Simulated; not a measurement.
A series of calculations on H3CCl

Part 1: Relaxation

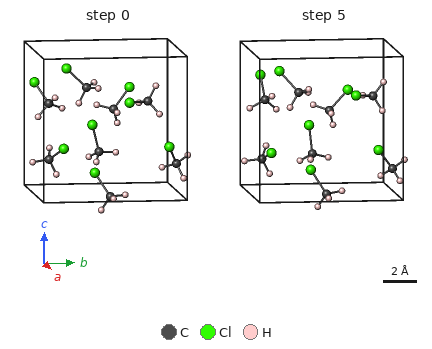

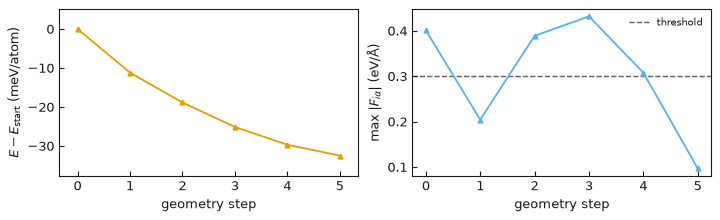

First and last geometry of a relaxation of an amorphous cell of composition H3CCl, with the history of the run. Style: ball-and-stick. Shown: the cell of the calculation, from a free direction.

The cell holds 8 CH3Cl. The run prepares the start of a later molecular dynamics calculation, from a guessed geometry.

Method: DFT PBE-D3(BJ), scalar-relativistic, plane waves, PAW.

Input
```yaml
crystal:
  lattice:
    - [9.028715, 0.0, 0.0]
    - [0.0, 9.028715, 0.0]
    - [0.0, 0.0, 9.028715]
  atoms:
    - { symbol: C, position: [0.7266335, 0.5006795, 0.0008107] }
    - { symbol: Cl, position: [0.6695866, 0.4009082, 0.1606321] }
    - { symbol: H, position: [0.6796676, 0.611586, 0.00514] }
    - { symbol: H, position: [0.8469857, 0.5068762, -0.0005042] }
    - { symbol: H, position: [0.6872272, 0.4430052, -0.0974013] }
    - { symbol: C, position: [0.3639333, 0.1222765, 0.6104486] }
    - { symbol: Cl, position: [0.2476527, 0.0377596, 0.7449376] }
    - { symbol: H, position: [0.3823632, 0.0444684, 0.5202763] }
    - { symbol: H, position: [0.3097861, 0.2215756, 0.5688248] }
    - { symbol: H, position: [0.4689131, 0.1511279, 0.6621362] }
    - { symbol: C, position: [0.7235722, 0.763005, 0.6603097] }
    - { symbol: Cl, position: [0.8558605, 0.6174579, 0.668521] }
    - { symbol: H, position: [0.6152339, 0.7160386, 0.6361897] }
    - { symbol: H, position: [0.7212017, 0.8197121, 0.7666274] }
    - { symbol: H, position: [0.7554834, 0.8399594, 0.5732208] }
    - { symbol: C, position: [0.9735609, 0.03938, 0.298446] }
    - { symbol: Cl, position: [1.1276201, 0.1208853, 0.3899567] }
    - { symbol: H, position: [0.959313, 0.09238, 0.1911483] }
    - { symbol: H, position: [0.9946128, -0.07838, 0.2838106] }
    - { symbol: H, position: [0.8749917, 0.0555912, 0.3658706] }
    - { symbol: C, position: [0.034339, 0.5176083, 0.2263902] }
    - { symbol: Cl, position: [0.0524879, 0.4687118, 0.4162094] }
    - { symbol: H, position: [0.0183659, 0.6367745, 0.2180801] }
    - { symbol: H, position: [0.1346455, 0.4852629, 0.1679338] }
    - { symbol: H, position: [-0.060805, 0.4599125, 0.180091] }
    - { symbol: C, position: [0.9291704, 0.3063776, 0.7887151] }
    - { symbol: Cl, position: [0.9435213, 0.1652249, 0.9251758] }
    - { symbol: H, position: [0.8311702, 0.3727819, 0.8113254] }
    - { symbol: H, position: [1.0278017, 0.3754746, 0.7934319] }
    - { symbol: H, position: [0.9199911, 0.2549538, 0.6801052] }
    - { symbol: C, position: [0.3564074, 0.5744328, 0.5621648] }
    - { symbol: Cl, position: [0.2955963, 0.6943653, 0.7059345] }
    - { symbol: H, position: [0.3257392, 0.4612722, 0.5900743] }
    - { symbol: H, position: [0.303554, 0.6072249, 0.458937] }
    - { symbol: H, position: [0.4761511, 0.5833634, 0.5518465] }
    - { symbol: C, position: [0.5052886, 0.9924439, 0.1943366] }
    - { symbol: Cl, position: [0.6336765, 0.9255453, 0.3277258] }
    - { symbol: H, position: [0.4403191, 1.0811522, 0.2436782] }
    - { symbol: H, position: [0.5661138, 1.0340085, 0.098956] }
    - { symbol: H, position: [0.4329585, 0.9020192, 0.1609223] }
basis:
  ecutwfc: 420.0
kpoints:
  mp_grid: { grid: [1, 1, 1] }
hamiltonian:
  xc: pbe
  dispersion: d3bj
scf:
  occupations: { method: fermi_dirac, width: 0.05 }
  lower_state_search: "off"
relax:
  f_tol: 0.3
  max_steps: 15
  adjacent_minimum: "off"
```

Command:
```bash
dft run input.yaml --threads 1 --pin off --max-ram 3072MiB --backend cpu --events-out ev --progress --plain --runs-dir out
```

### Read the history and describe the run.

It converged. Cl7 moves most: 0.85 Å along [2 3 3]. Largest moves by element: Cl 0.85 Å, H 0.76 Å, C 0.66 Å. The lattice vectors keep their values. Near-neighbour distances that change, for instance: C26–Cl27 1.777 → 1.798 Å, C11–Cl12 1.777 → 1.793 Å, C21–H23 1.088 → 1.097 Å, C11–H13 1.088 → 1.094 Å. Over 5 geometry steps the energy falls by 32.5 meV per atom. Largest force component: 0.4 eV/Å at the start, 0.097 eV/Å at the end.

Part 2: Dynamics

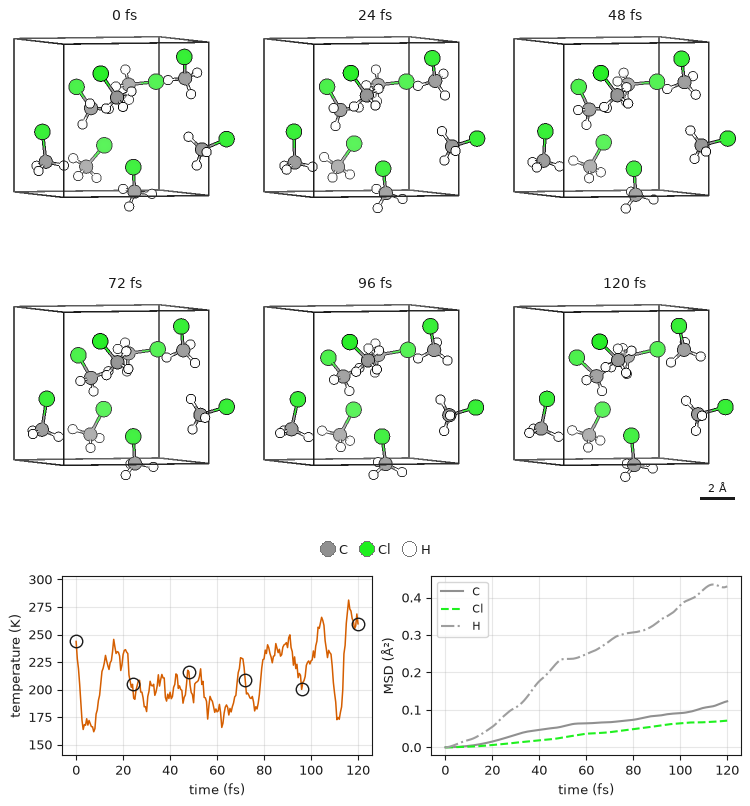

A Born-Oppenheimer molecular dynamics run of a periodic cell with 8 CH3Cl at 0.911 g/cm³, 120 fs long. Frames and the history of the run. A ball-and-stick model of the simulation cell, seen from a free direction.

Computed with an electronic-structure code, DFT PBE-D3(BJ), scalar-relativistic, plane waves, PAW. Settings: plane-wave cutoff 420 eV; k-point mesh 1 × 1 × 1; Fermi-Dirac smearing 0.05 eV; Langevin thermostat (NVT); set temperature 250 K; time step 0.5 fs; friction 0.02 per fs.

### What happens in this trajectory?

Over the second half the temperature averages 220 K (spread ±28 K). The potential energy still changes at the end, so equilibrium isn't shown. The potential energy in the second half lies on average 23.4 meV per atom above the first frame. In the second half of the run the atoms are, in the root-mean-square, this far from where they began (common drift taken out): H 0.59 Å, C 0.29 Å, Cl 0.23 Å. The heavy atoms stay within a fraction of a molecule's size of their starting places; so short a run doesn't tell a liquid from a solid.

Part 3: Dynamics

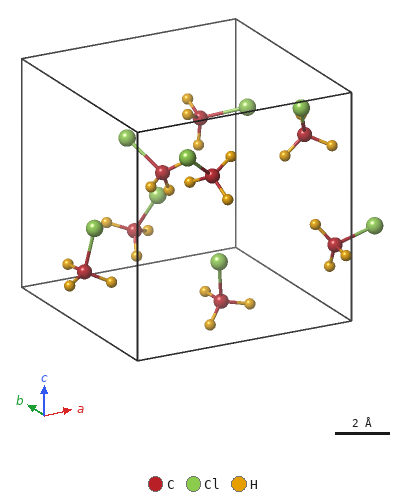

Starting frame of a dynamics run of a periodic cell with 8 CH3Cl at 0.911 g/cm³. It starts from the last geometry of an earlier run, with fresh velocities. The picture is a ball-and-stick view of the simulation cell, seen from a free direction.

Theory: DFT PBE-D3(BJ), scalar-relativistic, plane waves, PAW.

Input file:
```yaml
crystal:
  lattice:
    - [9.028715, 0.0, 0.0]
    - [0.0, 9.028715, 0.0]
    - [0.0, 0.0, 9.028715]
  atoms:
    - { symbol: C, position: [0.65650127, 0.49443309, -0.01866182] }
    - { symbol: Cl, position: [0.6204222, 0.44491697, 0.17575049] }
    - { symbol: H, position: [0.64811575, 0.6159251, -0.01384571] }
    - { symbol: H, position: [0.77405178, 0.46348581, -0.04089434] }
    - { symbol: H, position: [0.57818207, 0.44417489, -0.09232829] }
    - { symbol: C, position: [0.42562368, 0.14282271, 0.68281162] }
    - { symbol: Cl, position: [0.27856757, 0.08543811, 0.80626261] }
    - { symbol: H, position: [0.45082762, 0.05732193, 0.60233582] }
    - { symbol: H, position: [0.37304539, 0.2404757, 0.63349369] }
    - { symbol: H, position: [0.52820797, 0.17128341, 0.74123958] }
    - { symbol: C, position: [0.71078294, 0.77531287, 0.68286066] }
    - { symbol: Cl, position: [0.8841969, 0.6880668, 0.72814156] }
    - { symbol: H, position: [0.61967194, 0.71430401, 0.73384672] }
    - { symbol: H, position: [0.71331354, 0.88845813, 0.72942026] }
    - { symbol: H, position: [0.70320395, 0.77637224, 0.56575059] }
    - { symbol: C, position: [0.94016671, 0.03511325, 0.3264294] }
    - { symbol: Cl, position: [1.13469975, 0.05257961, 0.37055909] }
    - { symbol: H, position: [0.9417396, 0.08422424, 0.21684419] }
    - { symbol: H, position: [0.92553116, -0.08705452, 0.32126593] }
    - { symbol: H, position: [0.87081456, 0.07669118, 0.41410171] }
    - { symbol: C, position: [0.00907788, 0.47686162, 0.22845718] }
    - { symbol: Cl, position: [0.0392916, 0.44631923, 0.42288289] }
    - { symbol: H, position: [-0.00054894, 0.60231333, 0.22282777] }
    - { symbol: H, position: [0.11700983, 0.44304437, 0.17519939] }
    - { symbol: H, position: [-0.09278634, 0.41738006, 0.20399073] }
    - { symbol: C, position: [0.92104598, 0.26199645, 0.73929675] }
    - { symbol: Cl, position: [0.85229974, 0.16379116, 0.89899163] }
    - { symbol: H, position: [0.83484776, 0.27318768, 0.65743395] }
    - { symbol: H, position: [0.96359402, 0.37048987, 0.78526819] }
    - { symbol: H, position: [1.0121597, 0.19368738, 0.696826] }
    - { symbol: C, position: [0.42159808, 0.56542438, 0.56183679] }
    - { symbol: Cl, position: [0.33810793, 0.71744307, 0.67893666] }
    - { symbol: H, position: [0.32666784, 0.49116665, 0.53999328] }
    - { symbol: H, position: [0.47407088, 0.60616271, 0.4626852] }
    - { symbol: H, position: [0.49970656, 0.49900409, 0.6222858] }
    - { symbol: C, position: [0.5109081, 0.97360903, 0.16086338] }
    - { symbol: Cl, position: [0.57485165, 0.89074491, 0.33049754] }
    - { symbol: H, position: [0.41583112, 1.03799494, 0.19196247] }
    - { symbol: H, position: [0.6095357, 1.03845891, 0.12341662] }
    - { symbol: H, position: [0.47397278, 0.88644422, 0.08445817] }
basis:
  ecutwfc: 420.0
kpoints:
  mp_grid: { grid: [1, 1, 1] }
hamiltonian:
  xc: pbe
  dispersion: d3bj
scf:
  occupations: { method: fermi_dirac, width: 0.05 }
  lower_state_search: "off"
md:
  timestep: 0.75
  n_steps: 330
  ensemble: nve
  temperature: 250.0
  initial_velocities: maxwell_boltzmann
  seed: 482448
```

Command:
```bash
dft run input.yaml --threads 1 --pin off --max-ram 3072MiB --backend cpu --events-out ev --progress --plain --runs-dir out
```

### What does the trajectory do?

Over the second half the temperature averages 240 K (spread ±17 K). The potential energy in the second half lies on average 1.3 meV per atom above the first frame. Root-mean-square distances from the starting positions over the second half, with the common drift of all atoms taken out: H 1.41 Å, C 0.94 Å, Cl 0.69 Å. The heavy atoms stay within a fraction of a molecule's size of their starting places; so short a run doesn't tell a liquid from a solid.

Along the run (each row but the first and the last is the mean over the interval that it begins):

```csv
time (fs),potential energy (meV/atom),T (K)
0.0,0.0,250
30.8,-1.3,261
61.5,-1.4,261
92.2,-0.5,254
123.0,1.8,236
153.8,1.7,236
184.5,1.6,238
215.2,0.4,247
246.0,-3.0,274
```

The paths of the atoms:

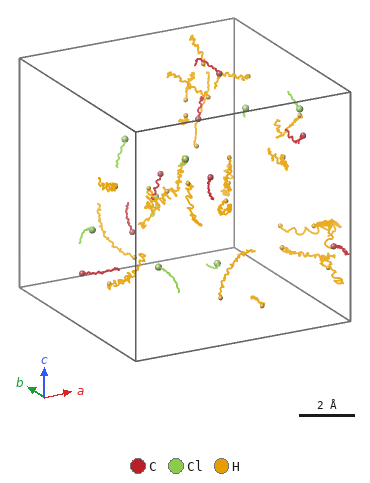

Wall-clock times with 40 atoms in the input: PBE-D3(BJ) relaxation, 29 s; PBE-D3(BJ) dynamics run (2 runs), 12 to 17 min each. They ran on one thread of Arm Neoverse V2. This isn't a like-for-like benchmark. The hosts were shared, and the program was a development build.
